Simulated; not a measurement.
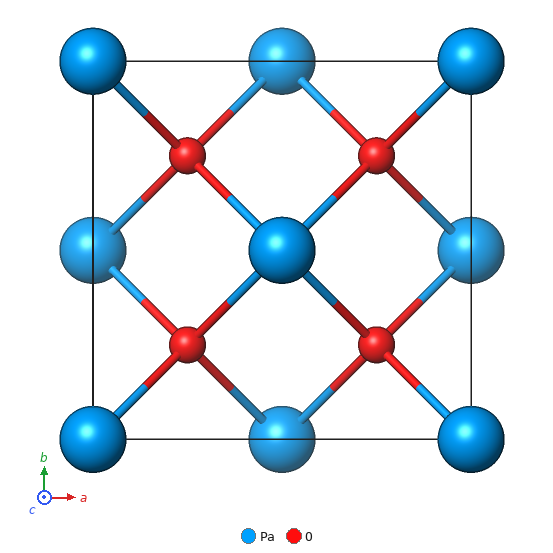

The image is a ball-and-stick drawing of a crystal, viewed along the c axis. One conventional unit cell is framed, with atoms on its boundary repeated.

Cell dimensions are a = 5.40 Å, b = 5.40 Å, c = 5.40 Å, α = 90.00°, β = 90.00°, γ = 90.00°.

The composition is PaO₂.

**What kind of lattice is this?**

Face-centred cubic.

**What is O bonded to?**

Four Pa in a tetrahedral arrangement at about 2.3 Å.

**How do the bonded atoms link up through the crystal?**

The bonds build a three-dimensional framework.

Its origin is a structure type known for this compound. Earlier steps of the study may have refined or changed the cell and positions. It was the input of a calculation with the program.

At this level of theory the cell isn't at rest (stretched, at -6 GPa), so its distances can differ from those at equilibrium, the more so the softer the solid.

The run behind this (3 atoms in its input, 2 SCF iterations) took 4.4 s of wall time on 4 threads (processor not recorded). Launch command: `dft run input.yaml --threads 4 --pin off --max-ram 4096MiB --backend cpu --events-out ev --progress --plain --runs-dir out`. The program was a development build.
